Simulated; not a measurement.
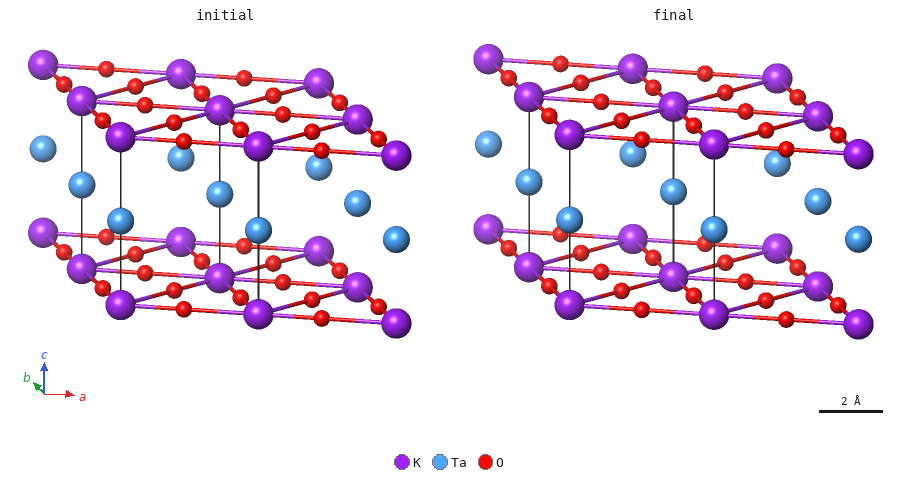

The structure of a crystal of KTaO$_{3}$ (a generated structure, set up in P-62m) (coarse preliminary run) before (left) and after (right) a relaxation, at one scale.

A ball-and-stick model of the cell of the calculation, repeated 2 × 2 × 1 with one cell outlined, seen slightly off an axis.

Computed with DFT PBE, scalar-relativistic, plane waves, PAW.

Input
```yaml
crystal:
  lattice:
    - [4.53624776, 0.0, 0.0]
    - [-2.26812388, 3.92850579, 0.0]
    - [0.0, 0.0, 5.55173009]
  atoms:
    - { symbol: K, position: [0.0, 0.0, 0.0] }
    - { symbol: Ta, position: [0.0, 0.0, 0.5], spin: 1.0 }
    - { symbol: O, position: [0.45885759, 0.0, 0.0] }
    - { symbol: O, position: [0.0, 0.45885759, 0.0] }
    - { symbol: O, position: [0.54114241, 0.54114241, 0.0] }
basis:
  ecutwfc: 420
kpoints:
  mp_grid: { grid: [6, 6, 4] }
hamiltonian:
  xc: pbe
scf:
  occupations: { method: gaussian, width: 0.1 }
  lower_state_search: "off"
output:
  forces: true
  stress: true
  eigenvalues: true
  populations: true
magnetization:
  spin_polarized: true
relax:
  adjacent_minimum: "off"
  f_tol: 0.04
  max_steps: 70
  cell: { stress_tol: 0.4 }
```

Run as
```bash
dft run input.yaml --threads 1 --pin off --max-ram 2560MiB --backend cpu --events-out ev --progress --plain --runs-dir out
```

**Summarise the run.**

The largest moves relative to the cell, 0.20 Å, are those of O3, O4 and O5. O4 goes along +b. K and Ta stay in place. The volume changes by +11.3 %, with a = b 4.536 → 4.753 Å (+4.8 %), c 5.552 → 5.628 Å (+1.4 %). Among the contacts that change: K1–O3 2.081 → 2.376 Å, K1–O3 (another image) 2.455 → 2.376 Å, K1–Ta2 2.776 → 2.814 Å. The space group (tolerance 0.01 Å) goes from P-62m (No. 189) to P6/mmm (No. 191). After 5 accepted moves (7 points after the start) the energy has fallen by 0.886 eV per cell of the calculation. The largest force component goes from 2.6 to under 0.0001 eV/Å. Pressure: 6.32 GPa at the start and 0.05 GPa at the end. The SCF was repeated twice at an unchanged geometry on a basis and grid sized afresh for the cell, which shifted the energy by 36.1 meV per cell of the calculation at most. Cost: 3.4 min on 1 thread of Intel(R) Xeon(R) Processor @ 2.50GHz (Skylake/Cascade Lake), on a shared host, peak memory 0.44 GiB.

Limits of the set-up: without a dispersion correction the spacing of layers or molecules that only dispersion holds together is unreliable.
